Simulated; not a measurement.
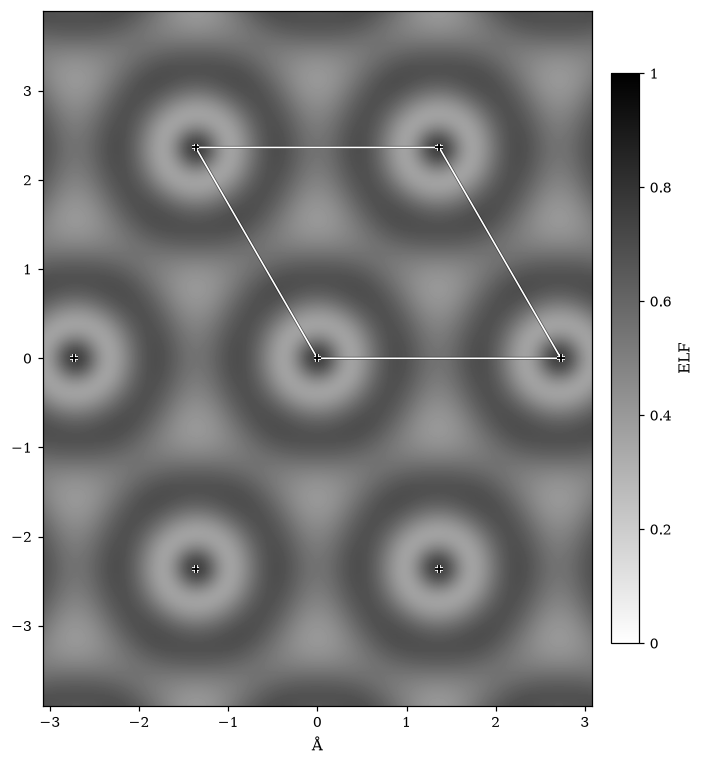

The electron localisation function on a plane through atoms (crosses mark nuclei in the plane).

These are results of an electronic-structure code, DFT, RPBE, plane waves (420 eV) with PAW, scalar-relativistic, not measurements.

Candidates:
A. Si, a = 2.73 Å, b = 2.73 Å, c = 9.06 Å, α = 90.00°, β = 90.00°, γ = 120.00°. Space group P6₃/mmc; set up as Si, dhcp; a generated structure, not necessarily the stable one; a base cell at its own volume.
B. Sn, a = 4.87 Å, b = 4.87 Å, c = 4.87 Å, α = 90.00°, β = 90.00°, γ = 90.00°. Space group Fm-3m; set up as Sn, fcc; a generated structure, not necessarily the stable one; a base cell at its own volume.

Which candidate gave the map?

Candidate A: Si on the (001) plane of the conventional cell, which holds Si. Si–Si (2.73 Å): the ELF peaks at about 0.70 between the atoms.

Time and hardware: of two timed runs behind this (RPBE equation of state), the shorter needed 1.5 s of wall time and the longer 3.4 s, on 2 threads of Intel Xeon Platinum 8488C (Sapphire Rapids). The hosts were shared, and the program was a development build.
